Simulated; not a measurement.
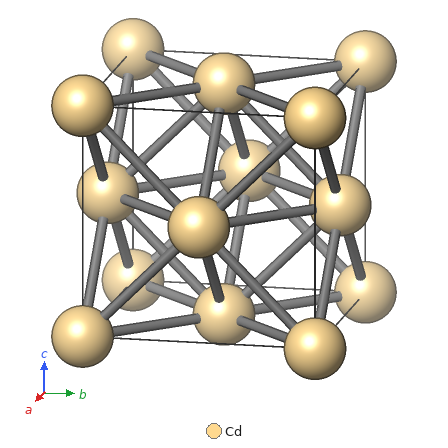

System: Cd, space group Fm-3m (No. 225). The picture shows the conventional cell.

Structure:
```
Cd
1.0
     0.00000    2.25368    2.25368
     2.25368    0.00000    2.25368
     2.25368    2.25368    0.00000
Cd
1
Direct
  0.00000 0.00000 0.00000
```

Method: plane-wave DFT, scalar-relativistic PAW made under PBE with cores redone for the functional, no dispersion; the given relaxed cell is scaled uniformly, energy at zero smearing counts from the unscaled cell, pressure at the given Fermi-Dirac smearing is positive in compression. Level: PBE, no spin polarisation.

| setting | value |
| --- | --- |
| wave cutoff | 420 eV |
| smearing width | 0.1 eV |
| k mesh | 20×20×20 |

V(given) is 22.89 Å³/atom.

What does the calculation give for the energy change per atom and pressure against V/V(given)? The V/V(given) takes the values 0.88, 0.92, 0.96, 1.00, 1.04, 1.08, 1.12.

A third-order Birch–Murnaghan fit gives V0 = 22.79 Å³/atom, B0 = 42.2 GPa and B′ = 6.2. The energy change per atom is 54.10 meV at V/V(given) 0.88 and 35.36 meV at 1.12; the lowest computed point is at V/V(given) 1.00 (0.00 meV), and no other minimum shows. The pressure falls from 7.61 GPa at V/V(given) 0.88 to −3.41 GPa at 1.12, and changes sign near 1.00.

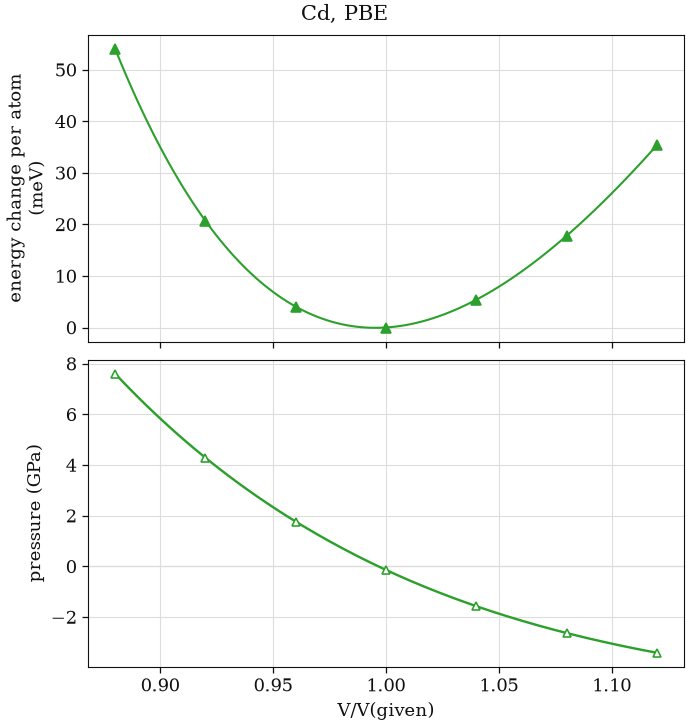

Cost: 7 timed runs behind this (PBE equation of state) took 7.8 to 9.7 s of wall time each (median 8.5 s), on one thread (processor not recorded). The program was a development build.
